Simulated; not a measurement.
# LuSe: what the fields show

```xyz
4
Lattice="2.6717 2.6717 0.0000 -2.7688 2.7688 0.0000 0.0000 0.0000 5.5516" Properties=species:S:1:pos:R:3 pbc="T T T"
Lu   -0.0486    2.7203    0.0000
Lu    0.0000    0.0000    2.7758
Se    0.0000    0.0000    0.0000
Se   -0.0486    2.7203    2.7758
```

Space group Immm; a generated structure, not necessarily the stable one; built by placing these elements on a known structure type; changed on purpose from its base cell (engineering shear strain xy -0.0350, equal normal strain along x and y -0.0200); computed pressure about 4 GPa in this cell; computed without spin polarisation.

Computed with an electronic-structure code, DFT PBEsol, scalar-relativistic, plane waves, PAW.

Core electrons are frozen (PAW), and the valence fields are smoothed inside the atomic spheres.

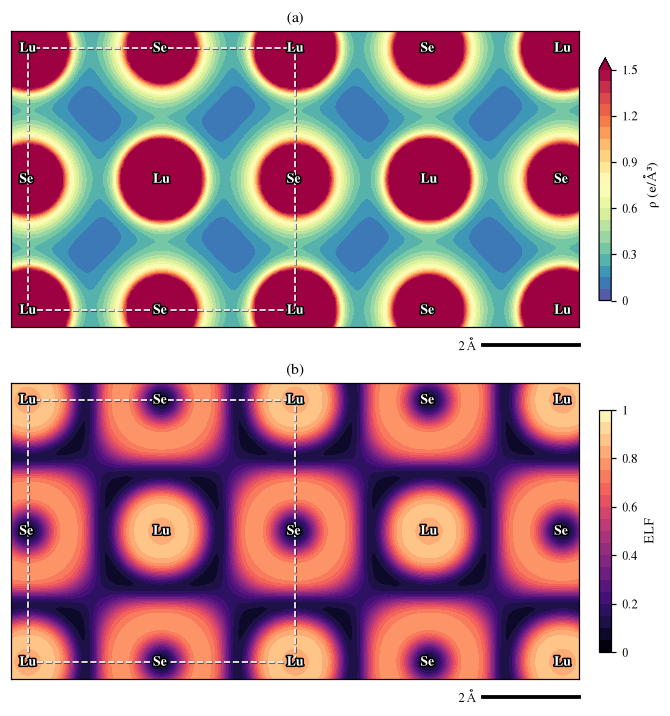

Figure 1. (a) valence charge density (pseudo); (b) electron localisation function on the (11̄0) plane of the conventional cell.

Question: Read the bonding off the picture.

Answer:
- Atoms in the plane: Lu and Se.
- Lu–Se (2.72 Å): the density is about 0.31 e/Å³ at the midpoint; the ELF is about 0.25 at the midpoint; no shared electron pair shows on this line.
- Lu–Se (2.78 Å): the density is about 0.28 e/Å³ at the midpoint; the ELF is about 0.25 at the midpoint (no localised pair shows between them).
- Between the atoms the lowest density in this plane is 0.1 e/Å³.
- The features right at Lu lie inside the PAW spheres, where the map follows smoothed inner orbitals and isn't to be read closely.

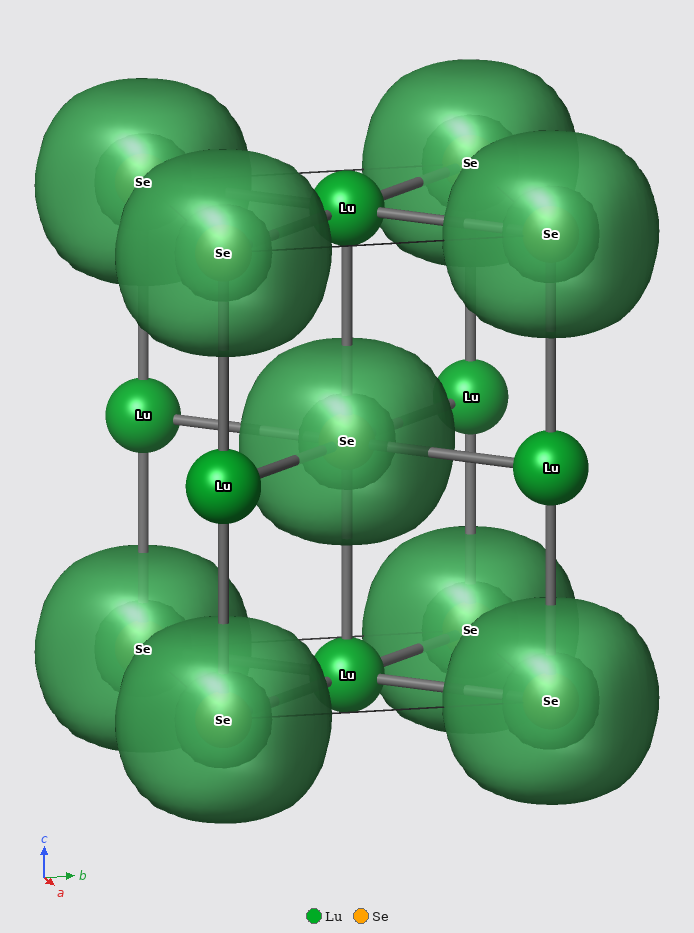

Figure 2. Isosurface of the electron localisation function at 0.65 (green), seen slightly off an axis. Core shells and regions of very low density are left out. Sticks mark near contacts.

Question: Identify the bonds, lone pairs and shells in this picture.

Answer: The surface consists of two regions wrapped around Se (the valence shell of each), counted in one cell of 4 atoms. Regions shared between cells count once.

Question: Does the calculation give a band gap?

Answer: It has no gap at the Fermi level in this calculation.

A run of the PBEsol single point behind this (2 atoms in its input) needed 9.5 s on 2 threads of Intel Xeon 6975P-C (Granite Rapids), with a peak memory of 0.65 GiB. Command: `dft run input.yaml --threads 2 --pin off --max-ram 5120MiB --backend cpu --events-out ev --progress --plain --runs-dir out`. The host was shared, so the time is rough. The program was a development build.
